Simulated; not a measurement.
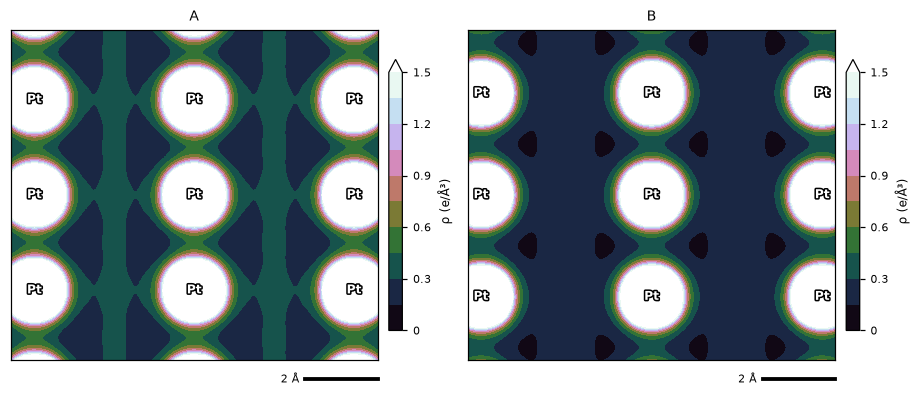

Pt. The valence charge density (pseudo) of two cells that differ in size, on the (100) plane of each (indices in the axes of the calculation cell), at one length scale and on one colour scale; one has 14.8 and the other 18.0 Å³ an atom.

Level of theory: DFT, PBE, plane waves (420 eV) with PAW, scalar-relativistic.

### Which panel shows the smaller cell, and what does the compression change?

Panel A is the smaller cell, by 18 % in volume. From the larger cell to the smaller, one Pt–Pt contact goes from 2.81 to 2.63 Å, and the density at its midpoint from 0.34 to 0.48 e/Å³; the pressure goes from −19 to 24 GPa.

Run times: of two timed runs behind this (PBE equation of state), the shorter took 9 s of wall time and the longer 12 s, on one thread of Intel Xeon Platinum 8259CL (Skylake/Cascade Lake). Shared hosts; development build.
